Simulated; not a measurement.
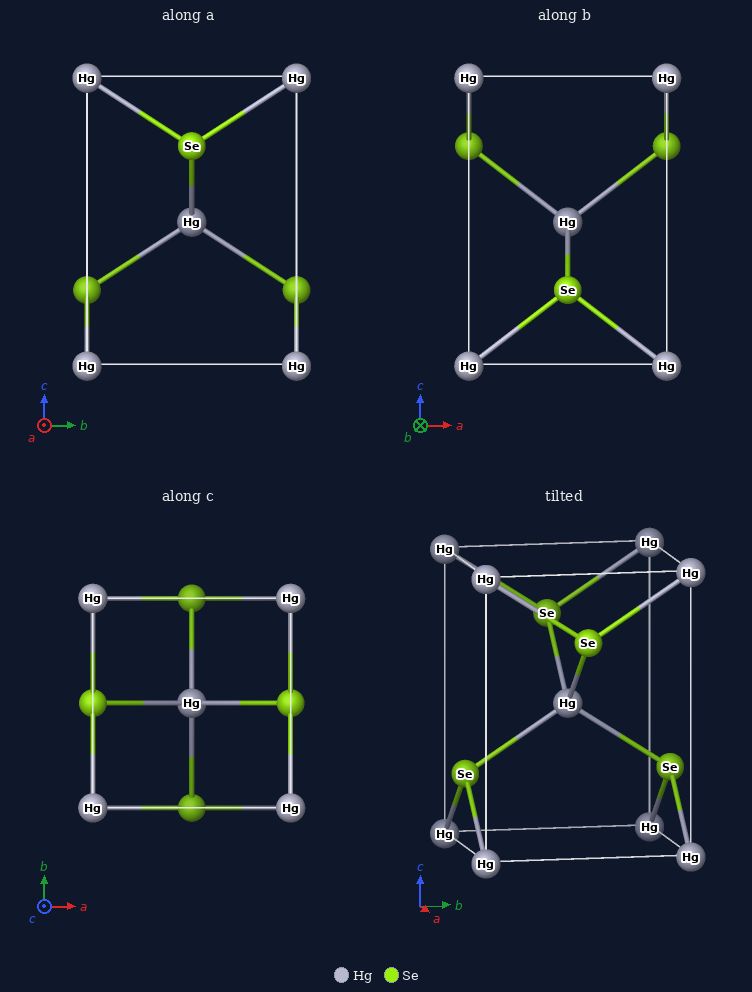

The image is a ball-and-stick drawing of a crystal, viewed along the a axis, along the b axis, along the c axis and slightly off an axis. The wireframe shows the conventional unit cell.

Lattice parameters: a = 4.2475 Å, b = 4.4999 Å, c = 6.1853 Å, α = 90.000°, β = 90.000°, γ = 90.000°.

> Give the structure in the form of a CIF with its space group and independent sites, with free fractional coordinates to two decimals.

```cif
data_structure
_symmetry_space_group_name_H-M 'I m m 2'
_symmetry_Int_Tables_number 44
_cell_length_a 4.2475
_cell_length_b 4.4999
_cell_length_c 6.1853
_cell_angle_alpha 90.000
_cell_angle_beta 90.000
_cell_angle_gamma 90.000
_cell_volume 118.22
loop_
_atom_site_label
_atom_site_type_symbol
_atom_site_symmetry_multiplicity
_atom_site_Wyckoff_symbol
_atom_site_fract_x
_atom_site_fract_y
_atom_site_fract_z
_atom_site_occupancy
Hg1 Hg 2 a 0.50 0.50 0.49 1
Se1 Se 2 b 0.00 0.50 0.76 1
```

Its origin is a structure type filled with these elements by a generator (whether the compound takes this form wasn't checked). The cell was then strained or its atoms displaced on purpose. The program was used for an electronic-structure calculation on it.

Time and hardware: the r2SCAN single point behind this (2 atoms in its input) took 17 s of wall time on 4 threads of Arm Neoverse N1. Launch command: `dft run input.yaml --threads 4 --pin off --max-ram 3686MiB --backend cpu --events-out ev --progress --plain --runs-dir out`. The host was shared, and the program was a development build.
